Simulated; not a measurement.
# FeN: LDA, GGA and meta-GGA on one cell

How much do pressure and electronic structure of FeN hang on the functional? The cell is held and solved under LDA, PBEsol, r²SCAN. Some runs scale the volume too.

Computed with an electronic-structure code (DFT, scalar-relativistic, functionals as named in each step, unless a step's input says otherwise).

1 further run of the same task is left out (set aside as unsound or not needed).

### 1 The structure to begin with

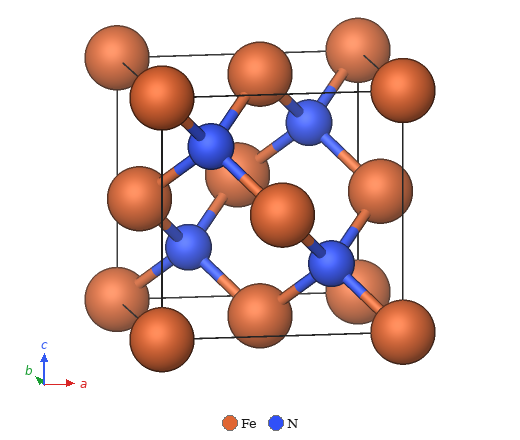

Start, viewed slightly off an axis; iron orange, nitrogen blue. Atoms on the faces are drawn again on the opposite ones. The cell drawn here is the conventional one.

As a file:

```cif
data_structure
_symmetry_space_group_name_H-M 'P 1'
_symmetry_Int_Tables_number 1
_cell_length_a 2.9864
_cell_length_b 2.9864
_cell_length_c 2.9864
_cell_angle_alpha 60.000
_cell_angle_beta 60.000
_cell_angle_gamma 60.000
_cell_volume 18.83
loop_
_atom_site_label
_atom_site_type_symbol
_atom_site_fract_x
_atom_site_fract_y
_atom_site_fract_z
_atom_site_occupancy
Fe1 Fe 0.00000 0.00000 0.00000 1
N1 N 0.25000 0.25000 0.25000 1
```

Atoms are numbered in the order of the input: Fe1, N2.

### 2 LDA, LAPW

input.yaml

```yaml
crystal:
  lattice:
    - [0.0, 2.1116883357, 2.1116883357]
    - [2.1116883357, 0.0, 2.1116883357]
    - [2.1116883357, 2.1116883357, 0.0]
  atoms:
    - { symbol: Fe, position: [0.0, 0.0, 0.0], spin: 3.0 }
    - { symbol: "N", position: [0.25, 0.25, 0.25] }
magnetization:
  spin_polarized: true
kpoints:
  mp_grid: { grid: [13, 13, 13] }
  band_path:
    path:
      - [0.0, 0.0, 0.0]
      - [-0.5, -0.5, 0.0]
      - [-0.375, -0.375, 0.25]
      - [-0.375, 0.0, 0.375]
      - [0.0, 0.0, 0.0]
      - [0.0, 0.0, 0.5]
      - [-0.5, -0.25, 0.25]
      - [-0.5, -0.5, 0.0]
    npoints: 5
scf:
  occupations: { method: fermi_dirac, width: 0.05 }
hamiltonian:
  xc: lda
  pseudopotentials: { kind: all_electron, lapw: { basis_error: 0.0005 } }
output:
  forces: true
  stress: true
  eigenvalues: true
```

Log, shortened:

```text
LAPW: plane waves up to 11.589 Å⁻¹, error target 5.0e-4 eV per atom; small_component_spin mean_spin; N in spheres of 0.808 Å, 7 of its electrons in bands, Dirac shells []; Fe in spheres of 1.021 Å, 22 of its electrons in bands, Dirac shells []
[...]
Pseudopotentials: kind: all_electron
Pseudopotential: Fe, LAPW, valence charge 22, Koelling and Harmon's equation, gaussian nucleus
Pseudopotential: N, LAPW, valence charge 7, Koelling and Harmon's equation, gaussian nucleus
Functional definition: SPW92
[...]
Crystal: 2 atoms, lattice volume = 18.833 Å³
Basis set: ecut = 511.74216541102896 eV, 531 PW (Γ), exchange–correlation at level 2
Bands: 20, of which v1, the nominal top of the filled ones, is band 15 counted from 1 (14 counted from 0)
Symmetry: 24 space group operations
Space group: F-43m (ITA 216), of the structure as read, at distance tolerance 2.7e-5 Å
Magnetic group: BNS 216.74 (UNI 1576), of the structure as read, at distance tolerance 2.7e-5 Å
k-points: 84 of 2197 (time reversal used)
[...]
Starting moments: Σ|m| = 3 μB on 1 of 2 sites
[...]
SCF iter   1: F=—  HF=-36055.565565 eV  |F-HF|=—  |Δ(HF+E_count)|=         —  Δρ=1.27e-1 (↑1.27e-1 ↓1.08e-1)  dr2=2.27e0  dr2_m=1.93e0  M=0.726 μB ∫|m|=0.761 μB  β_m=0.30  ethr=7.82e-3  ⟨swp⟩=2.0  Hψ=21050  notcnv=0
[...]
the basis was enlarged: its passes take 576.5 KiB over the memory plan, 2 of 2 planned eigensolver slots
[...]
SCF iter  12: F=-36054.425548 eV  HF=-36054.425548 eV  |F-HF|=7.28e-12  |Δ(HF+E_count)|=  5.09e-11  Δρ=1.00e-7 (↑1.00e-7 ↓1.00e-7)  dr2=7.70e-12  dr2_m=4.26e-15  M=-0.000 μB ∫|m|=0.000 μB  ethr=8.71e-12 (applied; sched 1.00e-12)  ⟨swp⟩=2.0  Hψ=9354  notcnv=0
[...]
WARN: the starting moments were not kept: the SCF closed with an absolute magnetisation of 1.0e-7 μB, where they sum to 3 μB in size (1 site). That is at most 0.1 of that sum. Measured as dr2_m measures the in/out step, that magnetisation stands 1.7e-15 eV from none, at or under the [...]
NSCF: frozen V_eff on 36 k-points
SCF converged after 12 iterations
Magnetization: -0.0000 μB (14.5000 up, 14.5000 down)
Absolute magnetization: 0.0000 μB (∫|ρ↑−ρ↓|)
Spin contamination: 0.0000 ħ² per cell (⟨S²⟩ above its minimum at these occupations)
Per-site moments (μB) at R_I (Å): [(-5.0193662559649965e-8, 1.0212251725916464), (-1.5991095114742393e-8, 0.8075505437489529)]
Free energy (F): -36054.425548 eV
[...]
E sigma→0 (E₀):  -36054.419824 eV
Entropy (-TS):   -0.011446 eV (-5.723 meV/atom)
Fermi energy:    14.677022 eV
[...]
--- Forces (eV/Å), atoms counted from 1 ---
  atom   1  Fe     0.00000000    -0.00000000    -0.00000000
  atom   2  N     -0.00000000     0.00000000     0.00000000
[...]
--- Stress (GPa, compression-positive) ---
      -16.654884       0.000000       0.000000
        0.000000     -16.654884      -0.000000
        0.000000      -0.000000     -16.654884
  P = ⅓ Tr σ = -16.6549 GPa (-166.549 kbar)
--- Band table (eV; the first three rows and the last of 168) ---
  k-point 0 ↑: bands = ["-676.1790", "-676.1790", "-676.1790", "-359.6786", "-71.9222", "-38.3816", "-38.3816", "-38.3816", "-2.3266", "8.8399", "8.8399", "8.8399", "13.5292", "13.5292", "18.5686", "18.6508", "18.6508", "18.6508", "30.7104", "30.7104"]
[...]
```

It took 53 s on 1 thread, shared host.

Result: pressure -16.65 GPa; no gap; the start moments died away.

### 3 LDA, PAW

Edit input.yaml of step 2 so:

```diff
@@ -27,3 +27,3 @@
   xc: lda
-  pseudopotentials: { kind: all_electron, lapw: { basis_error: 0.0005 } }
+  pseudopotentials: { kind: paw }
 output:
@@ -32 +32,2 @@
   eigenvalues: true
+  efg: { contact_densities: true }
```

Log, shortened:

```text
[...]
Pseudopotentials: kind: paw
Pseudopotential: Fe, paw, valence charge 16, recommended cutoff 420 eV (normal)
Pseudopotential: N, paw, valence charge 5, recommended cutoff 420 eV (normal)
[... 1 set-up line as earlier in the session ...]
[...]
Crystal: 2 atoms, lattice volume = 18.833 Å³
Basis set: ecut = 420 eV, 339 PW (Γ)
Bands: 16, of which v1, the nominal top of the filled ones, is band 11 counted from 1 (10 counted from 0)
[... 2 set-up lines as earlier in the session ...]
Magnetic group: BNS 216.74 (UNI 1576), of the structure as read, at distance tolerance 2.7e-5 Å
k-points: 84 of 2197 (time reversal used)
[...]
Starting moments: Σ|m| = 3 μB on 1 of 2 sites
[...]
SCF iter   1: F=—  HF=-4794.901432 eV  |F-HF|=—  |Δ(HF+E_count)|=         —  Δρ=2.55e-1 (↑2.55e-1 ↓1.89e-1)  dr2=1.67e0  dr2_m=8.06e0  M=0.450 μB ∫|m|=0.484 μB  β_m=0.30  ethr=3.10e-3  ⟨swp⟩=4.7  Hψ=11704  notcnv=0
[...]
WARN: the starting moments were not kept: the SCF closed with an absolute magnetisation of 9.9e-7 μB, where they sum to 3 μB in size (1 site). That is at most 0.1 of that sum. Measured as dr2_m measures the in/out step, that magnetisation stands 7.6e-13 eV from none, at or under the [...]
--- Forces (eV/Å), atoms counted from 1 ---
  atom   1  Fe    -0.00000000     0.00000000     0.00000000
  atom   2  N      0.00000000     0.00000000    -0.00000000
[...]
--- Stress (GPa, compression-positive) ---
      -16.697583      -0.000000       0.000000
       -0.000000     -16.697583      -0.000000
        0.000000      -0.000000     -16.697583
  P = ⅓ Tr σ = -16.6976 GPa (-166.976 kbar)
--- PAW observables at the nuclei: V_zz in 10²¹ V/m², potentials from the cell's mean, atoms counted from 1 ---
  atom   1  Fe V_zz =    +0.000000   η = 0.0000   by run symmetry: forbidden
            electrostatic potential = -3208.424492 V   contact ρ = 100004.645956 e/Å³   contact ρ_s (e/Å³): all electrons +0.000002, valence +0.000004
  atom   2  N  V_zz =    -0.000000   η = 0.0000   by run symmetry: forbidden
            electrostatic potential = -518.920579 V   contact ρ = 1392.483326 e/Å³   contact ρ_s (e/Å³): all electrons -0.000002, valence -0.000002
--- Band table (eV; the first three rows and the last of 168) ---
  k-point 0 ↑: bands = ["-72.0702", "-38.5180", "-38.5180", "-38.5180", "-2.4696", "8.7092", "8.7092", "8.7092", "13.4016", "13.4016", "18.4284", "18.5241", "18.5241", "18.5241", "30.6078", "30.6078"]
[...]
```

Wall time 6.8 s (1 thread, shared host).

This run gives: pressure -16.70 GPa; no gap; the start moments died away.

### 4 PBEsol, LAPW

Edit input.yaml of step 3 so:

```diff
@@ -26,4 +26,4 @@
 hamiltonian:
-  xc: lda
-  pseudopotentials: { kind: paw }
+  xc: pbesol
+  pseudopotentials: { kind: all_electron, lapw: { basis_error: 0.0005 } }
 output:
@@ -32,2 +32 @@
   eigenvalues: true
-  efg: { contact_densities: true }
```

Log, shortened:

```text
LAPW: plane waves up to 11.589 Å⁻¹, error target 5.0e-4 eV per atom; small_component_spin mean_spin; N in spheres of 0.807 Å, 7 of its electrons in bands, Dirac shells []; Fe in spheres of 1.022 Å, 22 of its electrons in bands, Dirac shells []
[...]
[... 3 set-up lines as earlier in the session ...]
Functional definition: PBEsol
[...]
Crystal: 2 atoms, lattice volume = 18.833 Å³
Basis set: ecut = 511.7304942982491 eV, 531 PW (Γ), exchange–correlation at level 2
Bands: 20, of which v1, the nominal top of the filled ones, is band 15 counted from 1 (14 counted from 0)
[... 2 set-up lines as earlier in the session ...]
Magnetic group: BNS 216.74 (UNI 1576), of the structure as read, at distance tolerance 2.7e-5 Å
k-points: 84 of 2197 (time reversal used)
[...]
WARN: the starting moments were not kept: the SCF closed with an absolute magnetisation of 1.2e-6 μB, where they sum to 3 μB in size (1 site). That is at most 0.1 of that sum. Measured as dr2_m measures the in/out step, that magnetisation stands 1.6e-13 eV from none, at or under the [...]
NSCF: frozen V_eff on 36 k-points
SCF converged after 12 iterations
Magnetization: 0.0000 μB (14.5000 up, 14.5000 down)
Absolute magnetization: 0.0000 μB (∫|ρ↑−ρ↓|)
Spin contamination: 0.0000 ħ² per cell (⟨S²⟩ above its minimum at these occupations)
Per-site moments (μB) at R_I (Å): [(4.5190064490441273e-7, 1.0222202317291775), (-1.9304716314394454e-7, 0.8065554846114218)]
Free energy (F): -36087.667828 eV
[...]
E sigma→0 (E₀):  -36087.662151 eV
Entropy (-TS):   -0.011354 eV (-5.677 meV/atom)
Fermi energy:    14.919285 eV
[...]
--- Forces (eV/Å), atoms counted from 1 ---
  atom   1  Fe     0.00000000    -0.00000000    -0.00000000
  atom   2  N     -0.00000000     0.00000000     0.00000000
[...]
--- Stress (GPa, compression-positive) ---
       -9.706385       0.000000       0.000000
        0.000000      -9.706385      -0.000000
        0.000000      -0.000000      -9.706385
  P = ⅓ Tr σ = -9.7064 GPa (-97.064 kbar)
--- Band table (eV; the first three rows and the last of 168) ---
[... band rows left out ...]
[...]
```

Run time: 48 s. Hardware: 1 thread, shared host.

Result: pressure -9.71 GPa; no gap; the start moments died away.

### 5 PBEsol, PAW

Edit input.yaml of step 4 so:

```diff
@@ -27,3 +27,3 @@
   xc: pbesol
-  pseudopotentials: { kind: all_electron, lapw: { basis_error: 0.0005 } }
+  pseudopotentials: { kind: paw }
 output:
@@ -32 +32,2 @@
   eigenvalues: true
+  efg: { contact_densities: true }
```

Log, shortened:

```text
[...]
[... 4 set-up lines as earlier in the session ...]
[...]
Crystal: 2 atoms, lattice volume = 18.833 Å³
Basis set: ecut = 420 eV, 339 PW (Γ), exchange–correlation on 40×40×40 points (8 copies of the dense FFT grid, shifted against one another)
Bands: 16, of which v1, the nominal top of the filled ones, is band 11 counted from 1 (10 counted from 0)
[... 2 set-up lines as earlier in the session ...]
Magnetic group: BNS 216.74 (UNI 1576), of the structure as read, at distance tolerance 2.7e-5 Å
k-points: 84 of 2197 (time reversal used)
[...]
Starting moments: Σ|m| = 3 μB on 1 of 2 sites
[...]
WARN: the starting moments were not kept: the SCF closed with an absolute magnetisation of 1.5e-6 μB, where they sum to 3 μB in size (1 site). That is at most 0.1 of that sum. Measured as dr2_m measures the in/out step, that magnetisation stands 1.9e-12 eV from none, at or under the [...]
--- Forces (eV/Å), atoms counted from 1 ---
  atom   1  Fe     0.00000000     0.00000000    -0.00000000
  atom   2  N      0.00000000     0.00000000     0.00000000
[...]
--- Stress (GPa, compression-positive) ---
       -9.541958      -0.000000       0.000000
       -0.000000      -9.541958      -0.000000
        0.000000      -0.000000      -9.541958
  P = ⅓ Tr σ = -9.5420 GPa (-95.420 kbar)
--- PAW observables at the nuclei: V_zz in 10²¹ V/m², potentials from the cell's mean, atoms counted from 1 ---
  atom   1  Fe V_zz =    +0.000000   η = 0.0000   by run symmetry: forbidden
            electrostatic potential = -3208.454516 V   contact ρ = 100352.049673 e/Å³   contact ρ_s (e/Å³): all electrons +0.000004, valence +0.000006
  atom   2  N  V_zz =    +0.000000   η = 0.0000   by run symmetry: forbidden
            electrostatic potential = -518.752018 V   contact ρ = 1406.011604 e/Å³   contact ρ_s (e/Å³): all electrons -0.000002, valence -0.000003
--- Band table (eV; the first three rows and the last of 168) ---
  k-point 0 ↑: bands = ["-72.2961", "-38.4850", "-38.4850", "-38.4850", "-2.4042", "8.9499", "8.9499", "8.9499", "13.6253", "13.6253", "18.5423", "18.7990", "18.7990", "18.7990", "30.8428", "30.8428"]
[...]
```

It took 7 s on 1 thread, shared host.

Read from it: pressure -9.54 GPa; no gap; the start moments died away.

[end of part 1 of 2]
